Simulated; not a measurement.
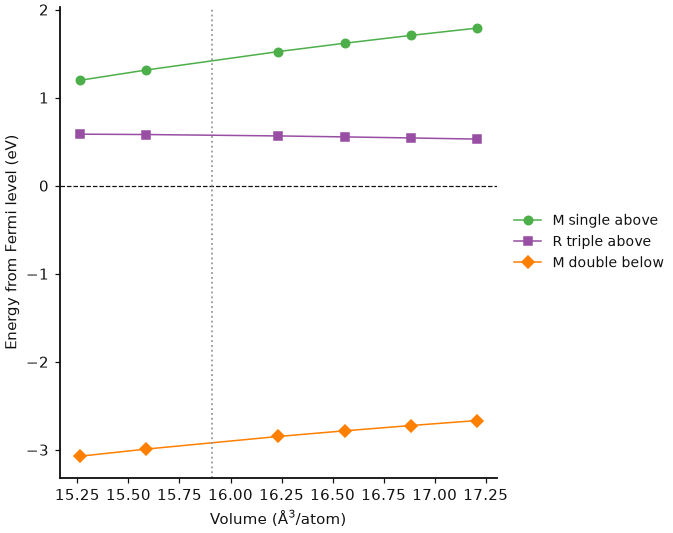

Levels at named k points against volume, from the Fermi level of each run. Each is named by its point, its degeneracy (spin aside) and its side of the Fermi level at the middle volume, where it is the nearest level on that side. One run is left out (dotted line).

System: simple cubic Si, space group Pm-3m, 1 atom in the cell. The cell is scaled at fixed shape and fractional positions; at the middle volume, cubic a = 2.532 Å. Level of theory: PBE, built-in PAW, no spin polarisation, no spin-orbit coupling, 10×10×10 k mesh, 420 eV cutoff, Fermi-Dirac smearing of 0.05 eV.

```
       volume  M single above (eV)  R triple above (eV)  M double below (eV)
15.26 Å³/atom                 1.20                 0.58                −3.07
15.59 Å³/atom                 1.31                 0.58                −2.99
16.23 Å³/atom                 1.52                 0.56                −2.85
16.56 Å³/atom                 1.62                 0.55                −2.78
16.88 Å³/atom                 1.71                 0.54                −2.72
17.21 Å³/atom                 1.79                 0.53                −2.67
```

**Estimate the levels at 15.91 Å³/atom.**

Fits against the logarithm of the volume give +1.41 eV for M single above, +0.57 eV for R triple above and −2.92 eV for M double below. The run gives +1.42, +0.57 and −2.92 eV; the largest miss is 0.01 eV.

**Does any of these levels cross the Fermi level?**

No: each stays on its side over the whole range; the nearest approach is 0.53 eV.

The cell was built by a generator and needn't be a form met in nature. The Fermi level is that of this mesh and smearing. The pressure runs from 8 to −5 GPa along the series.

Time and hardware: 7 timed runs behind this (PBE single point) took 0.41 to 0.65 s of wall time each (median 0.49 s), on one thread of Intel Xeon at 2.3 GHz. Launch command: `dft run input.yaml --threads 1 --pin off --max-ram 3584MiB --backend cpu --events-out ev --progress --plain --runs-dir out`. The hosts were shared, so the times are rough. The program was a development build.
